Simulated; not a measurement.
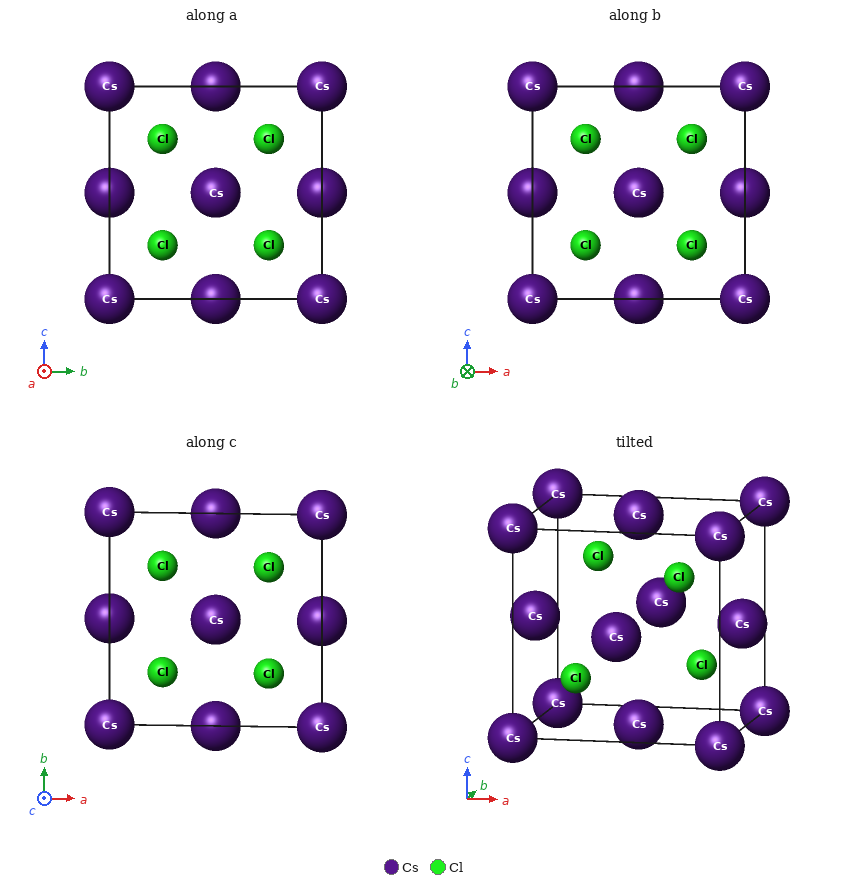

Spheres-only drawing of the structure, looking along the a axis, along the b axis, along the c axis and slightly off an axis. The box is the drawn cell (a repeat of the simulation cell); atoms on or close to its faces, edges and corners are drawn wherever they repeat.

Lattice parameters: a = 7.8115 Å, b = 7.8115 Å, c = 7.8113 Å, α = 90.000°, β = 90.000°, γ = 90.768°.

### Write down what is shown as a CIF in P1 with every atom of the cell, with free fractional coordinates to two decimals.

```cif
data_structure
_symmetry_space_group_name_H-M 'P 1'
_symmetry_Int_Tables_number 1
_cell_length_a 7.8115
_cell_length_b 7.8115
_cell_length_c 7.8113
_cell_angle_alpha 90.000
_cell_angle_beta 90.000
_cell_angle_gamma 90.768
_cell_volume 476.59
loop_
_atom_site_label
_atom_site_type_symbol
_atom_site_fract_x
_atom_site_fract_y
_atom_site_fract_z
_atom_site_occupancy
Cs1 Cs 0.00 0.00 0.00 1
Cs2 Cs 0.50 0.50 0.00 1
Cs3 Cs 0.50 0.00 0.50 1
Cs4 Cs 0.00 0.50 0.50 1
Cl1 Cl 0.25 0.25 0.25 1
Cl2 Cl 0.75 0.75 0.25 1
Cl3 Cl 0.75 0.25 0.75 1
Cl4 Cl 0.25 0.75 0.75 1
```

It derives from a structure type filled with these elements by a generator (whether the compound takes this form wasn't checked). The cell was then strained or its atoms displaced on purpose. It went into a calculation with the program.

Cost: the PBE single point behind this (2 atoms in its input) took 7.2 s of wall time on 4 threads (processor not recorded). Command: `dft run input.yaml --threads 4 --pin off --max-ram 3686MiB --backend cpu --events-out ev --progress --plain --runs-dir out`. The program was a development build.
